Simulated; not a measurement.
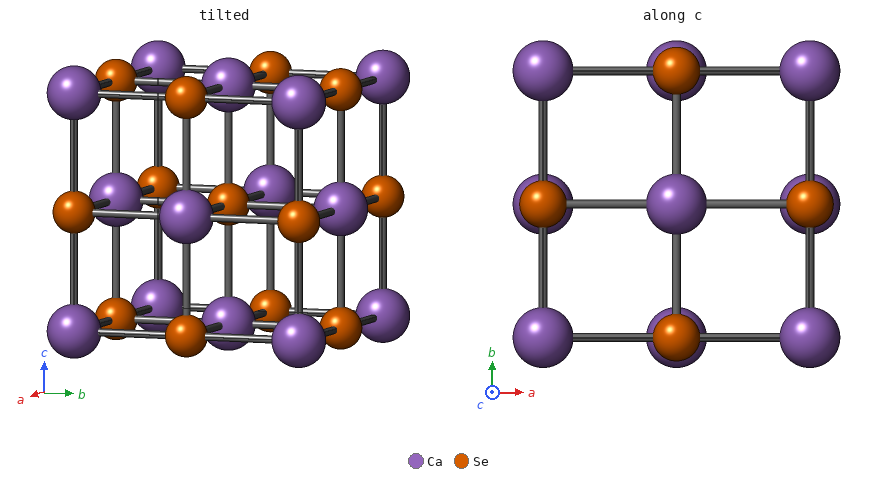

View slightly off an axis and along the c axis, drawn as a ball-and-stick model. The frame is the conventional unit cell; atoms at its boundary are shown with their periodic copies.

CaSe, rock salt (NaCl type), space group Fm-3m (No. 225), a = 5.935 Å, b = 5.935 Å, c = 5.935 Å, α = 90.00°, β = 90.00°, γ = 90.00°. The structure comes from a structure type filled with these elements by a generator (whether the compound takes this form wasn't checked). Earlier steps of the study may have refined or changed the cell and positions. The program was used for an electronic-structure calculation on it.

This one geometry was computed with an electronic-structure code (DFT, plane waves, PAW) at three levels of theory: HSE06, PBE and r2SCAN. It was relaxed beforehand with r2SCAN.

### How does the band gap change with the level of theory?

PBE: a gap of 2.06 eV, indirect; r2SCAN: a gap of 2.52 eV, indirect; HSE06: a gap of 3.00 eV, indirect.

### Collect the results in a table.

| level | cutoff (eV) | k-mesh of the run's cell | gap (eV) | pressure (GPa) |
| --- | --- | --- | --- | --- |
| HSE06 | 420 | 6×6×6 | 3.00 | 0.2 |
| PBE | 420 | 8×8×8 | 2.06 | 0.6 |
| r2SCAN | 500 | 8×8×8 | 2.52 | 0.0 |

Gaps are taken on the k-mesh, the band path or extra points of each run.

Wall-clock times with 2 atoms in the input: PBE single point, 5.7 s; r2SCAN single point, 13 s; HSE06 single point, 5.2 min. They ran on 2 threads (processor not recorded). Launch command: `dft run input.yaml --threads 2 --pin off --max-ram 2211MiB --backend cpu --events-out ev --progress --plain --runs-dir out`. Each time covers all that its run computed. The program was a development build.
